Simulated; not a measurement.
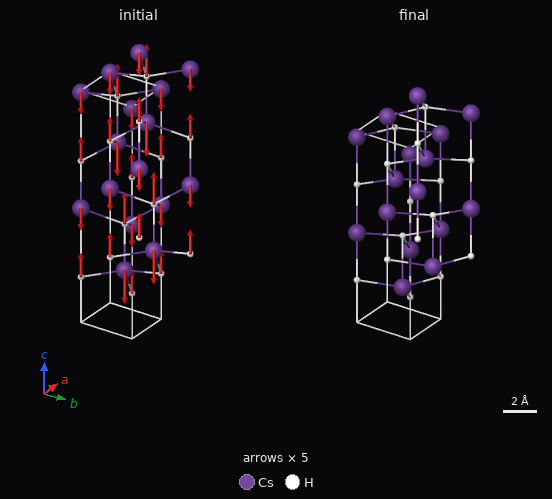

The structure of a crystal of CsH (built on the 4H polytype type) before (left) and after (right) a relaxation, at one scale. The red arrows give the displacements (the part carried along by the change of the cell is left out), magnified 5 times.

Style: ball-and-stick. Shown: the cell of the calculation, repeated 2 × 1 × 1 with one cell outlined, from a free direction.

Theory: DFT, r2SCAN+rVV10, plane waves, PAW.

Input file:
```yaml
crystal:
  lattice:
    - [4.9852675345, 0.0, 0.0]
    - [-2.4926337672, 4.3173683295, 0.0]
    - [0.0, 0.0, 14.7451035314]
  atoms:
    - { symbol: Cs, position: [0.0, 0.0, -0.0077414652] }
    - { symbol: Cs, position: [0.3333333333, 0.6666666667, 0.2438158769] }
    - { symbol: Cs, position: [0.0, 0.0, 0.4922585348] }
    - { symbol: Cs, position: [0.6666666667, 0.3333333333, 0.7438158769] }
    - { symbol: H, position: [0.0, 0.0, 0.1960166522] }
    - { symbol: H, position: [0.3333333333, 0.6666666667, 0.4429089361] }
    - { symbol: H, position: [0.0, 0.0, 0.6960166522] }
    - { symbol: H, position: [0.6666666667, 0.3333333333, 0.9429089361] }
kpoints:
  mp_grid: { grid: [6, 6, 2] }
hamiltonian:
  xc: r2scan
  dispersion: rvv10
scf:
  occupations: { method: fermi_dirac, width: 0.03 }
relax:
  f_tol: 0.01
  cell: {}
  max_steps: 120
```

Command:
```bash
dft run input.yaml --threads 4 --pin off --max-ram 4608MiB --backend cpu --events-out ev --progress --plain --runs-dir out
```

> Summarise the run.

Over 7 accepted moves (9 points after the start) the energy falls by 0.256 eV per cell of the calculation. Largest force component: 0.031 eV/Å at the start, 0.0024 eV/Å at the end. The pressure goes from 0.17 to −0.01 GPa. The line search rejected the trial step at point 7 of the run, counted from 0. The SCF was repeated once at an unchanged geometry on a basis and grid sized afresh for the cell, which shifted the energy by 0.2 meV per cell of the calculation at most. The largest moves relative to the cell, 0.43 Å, are those of Cs2 and Cs4. Cs4 goes along −c. By element the largest moves are Cs 0.43 Å, H 0.41 Å. The drawn cell changes as follows: a = b 4.985 → 5.198 Å (+4.3 %), c 14.745 → 12.161 Å (−17.5 %); the volume changes by −10.3 %. Among the contacts that change: Cs1–H7 4.368 → 3.004 Å, Cs2–H6 2.936 → 3.268 Å, Cs1–H5 3.004 → 3.076 Å, Cs2–H5 2.963 → 3.005 Å. New near contacts form: Cs1–H7 (4.37 → 3.00 Å), Cs3–H5 (4.37 → 3.00 Å). Among the angles between lasting bonds that change: Cs1–H5–Cs2 103.8° → 86.9°, H5–Cs2–H6 103.8° → 86.9°, H5–Cs1–H8 104.2° → 88.1°. The space group stays P6_3mc (No. 186).

Cost: the r2SCAN+rVV10 relaxation behind this (8 atoms in its input) took 3.6 min of wall time on 4 threads of Intel Xeon at 2.5 GHz (Skylake/Cascade Lake), with a peak memory of 1.6 GiB. The host was shared, and the program was a development build.
